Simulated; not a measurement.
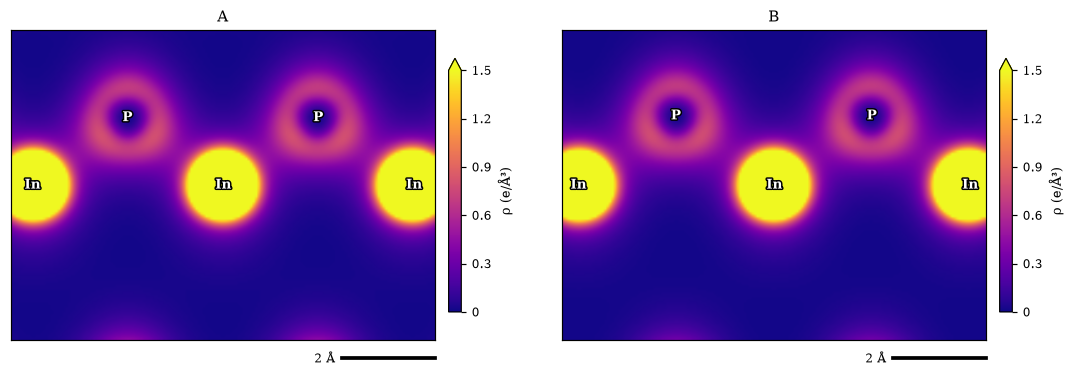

InP. The valence pseudo-density of two cells that differ in size, on the (011̄) plane of each (indices in the axes of the calculation cell), at one length scale and on one colour scale: B has 26.8 Å³ an atom and A 24.8.

Method: DFT, PBE, plane-wave PAW, default files, scalar-relativistic, frozen cores.

The density is the valence pseudo-density of a PAW calculation; it isn't the true density close to the nuclei.

The larger cell:

```xyz
2
Lattice="0.0000 2.9919 2.9919 2.9919 0.0000 2.9919 2.9919 2.9919 0.0000" Properties=species:S:1:pos:R:3 pbc="T T T"
In    0.0000    0.0000    0.0000
P     1.4960    1.4960    1.4960
```

The smaller cell: a = 4.122 Å, b = 4.122 Å, c = 4.122 Å, α = 60.00°, β = 60.00°, γ = 60.00°.

**What changes from the larger cell to the smaller?**

From the larger cell to the smaller, the shortest In–P contact goes from 2.59 to 2.52 Å, and the density at its midpoint from 0.42 to 0.46 e/Å³; the pressure goes from −0.7 to 4.6 GPa.

Two timed runs behind this (inputs of 2 atoms) took 23 s of wall time each, on one thread of Intel Xeon at 2.5 GHz (Skylake/Cascade Lake). The hosts were shared, so the times are rough. The program was a development build.
